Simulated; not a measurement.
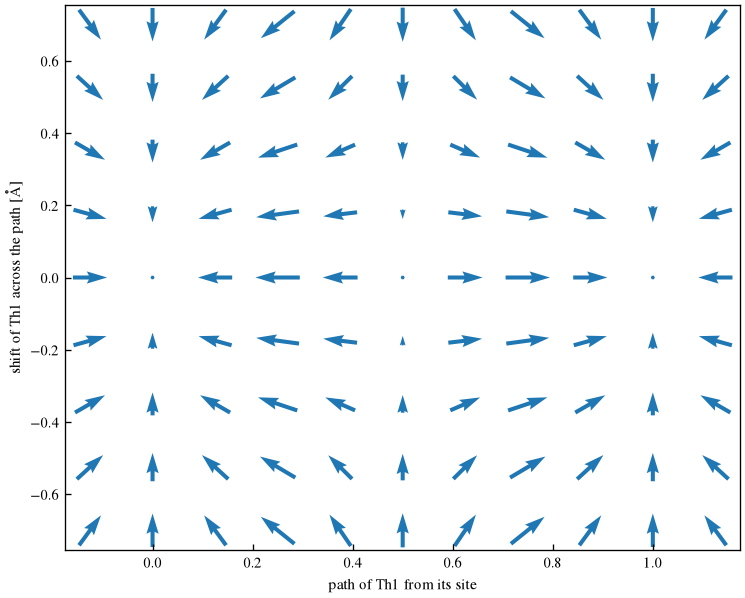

Th (Fm-3m phase) with one Th vacancy (7 atoms in the cell). 
- An atom moved over a plane that holds its own site and a neighbouring vacancy (x, y and z along the cube axes).
- Coordinates scanned: (1) path of Th1 from its site (0) to the vacancy (1), 3.566 Å; (2) shift of Th1 across the path, along the Cartesian direction [−1 1 0].
- Nothing is relaxed (all other atoms held at the sites of the perfect crystal).
- Grid: 11 × 9 points; 25 points were computed and 74 follow by symmetry.
- Points are written as (first, second).
- Computed with DFT PBE, scalar-relativistic, plane waves, PAW. Settings: cutoff 420 eV, k-mesh 6×6×6, gaussian smearing 0.15 eV, no spin polarisation.

Drawn: arrows along the force (downhill), their lengths compressed.

> The arrows alone are given. Where are the wells?

The arrows converge at (0.000, 0.000 Å) [nearest 10 Th at 3.57 Å]; (1.000, 0.000 Å) [nearest 10 Th at 3.57 Å] (read from the interpolated surface).

The energy map of the same scan:

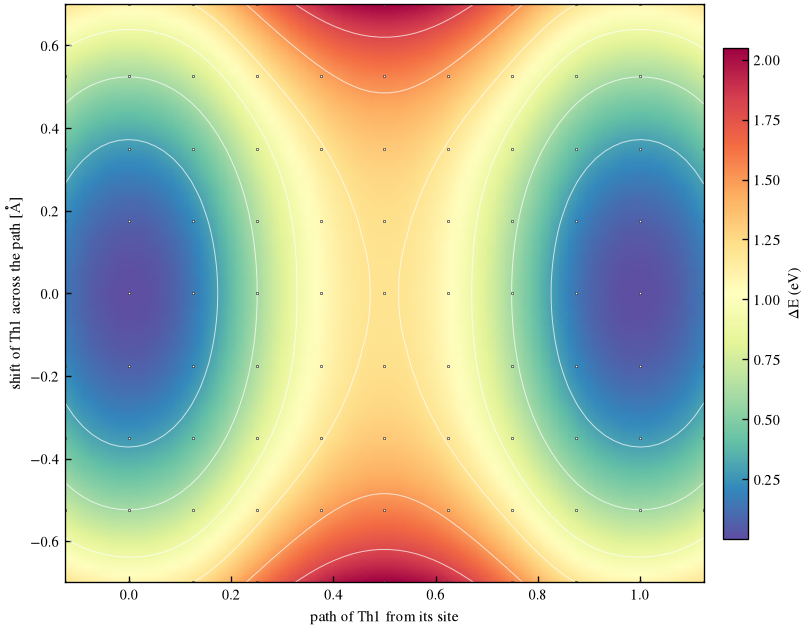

Energies are in eV, from the lowest grid point; between grid points the surface is interpolated.

Run time: the run behind this (7 atoms in its input) took 10 min of wall time on 4 threads of Arm Neoverse V1. The command was `dft run input.yaml --threads 4 --pin off --max-ram 10240MiB --backend cpu --events-out ev --progress --plain --runs-dir out`. The host was shared with other jobs. The program was a development build.
